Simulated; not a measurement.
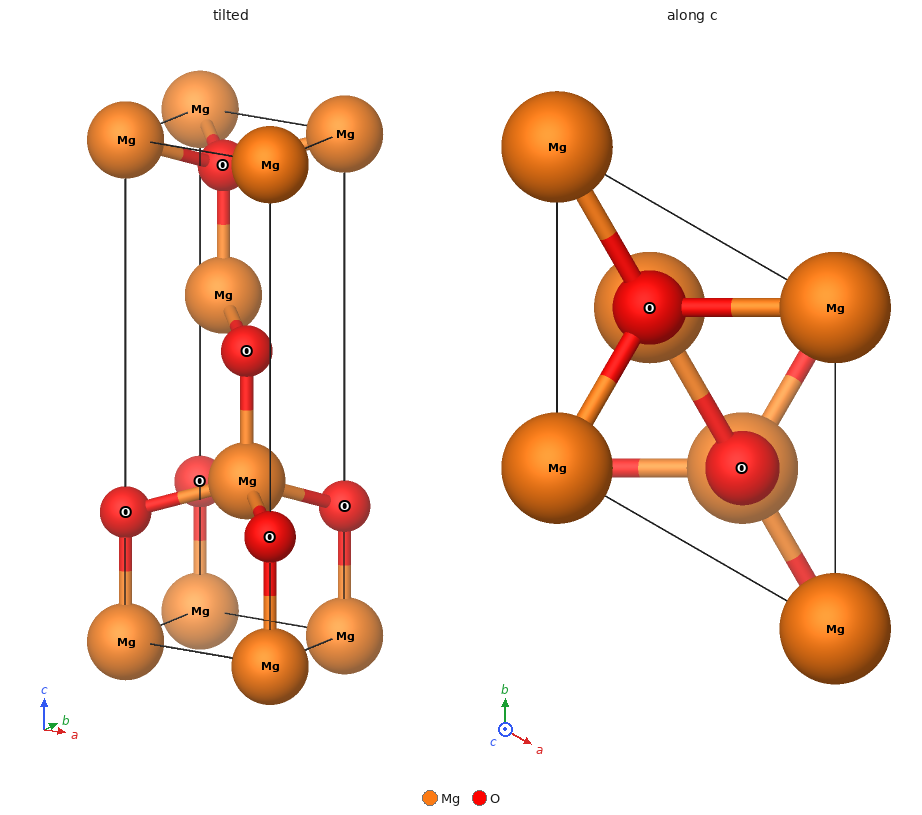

This ball-and-stick model is shown slightly off an axis and along the c axis. The lines enclose the conventional unit cell; boundary atoms appear with their images.

MgO, space group R3m (No. 160), a = 3.381 Å, b = 3.381 Å, c = 7.699 Å, α = 90.00°, β = 90.00°, γ = 120.00°. Origin of the cell: a structure type filled with these elements by a generator (whether the compound takes this form wasn't checked). The cell was then strained or its atoms displaced on purpose. A calculation with the program used it as input.

This one geometry was computed with an electronic-structure code (DFT, plane waves, PAW) at three levels of theory: HSE06, PBE and r2SCAN. It was relaxed with r2SCAN and then strained.

### Which level gives the highest pressure at this volume, and what does that say about its equilibrium volume?

Highest: PBE (-3.8 GPa), which points to the largest equilibrium volume. Lowest, with the smallest volume: HSE06 (-7.5 GPa) and r2SCAN (-7.4 GPa). Levels within 0.5 GPa of each other can't be told apart.

### How does the band gap change with the level of theory?

PBE: a gap of 3.02 eV, direct; r2SCAN: a gap of 3.68 eV, direct; HSE06: a gap of 4.59 eV, direct.

### Collect the results in a table.

| level | cutoff (eV) | k-mesh of the run's cell | gap (eV) | pressure (GPa) |
| --- | --- | --- | --- | --- |
| HSE06 | 420 | 6×6×6 | 4.59 | -7.5 |
| PBE | 420 | 10×10×10 | 3.02 | -3.8 |
| r2SCAN | 500 | 10×10×10 | 3.68 | -7.4 |

Gaps are taken on the k-mesh, the band path or extra points of each run.

Wall times with 2 atoms in the input: PBE single point, 5.4 s; r2SCAN single point, 9.8 s; HSE06 single point, 80 s. They ran on 4 threads (processor not recorded). Launch command: `dft run input.yaml --threads 4 --pin off --max-ram 3686MiB --backend cpu --events-out ev --progress --plain --runs-dir out`. This isn't a like-for-like benchmark. The program was a development build.
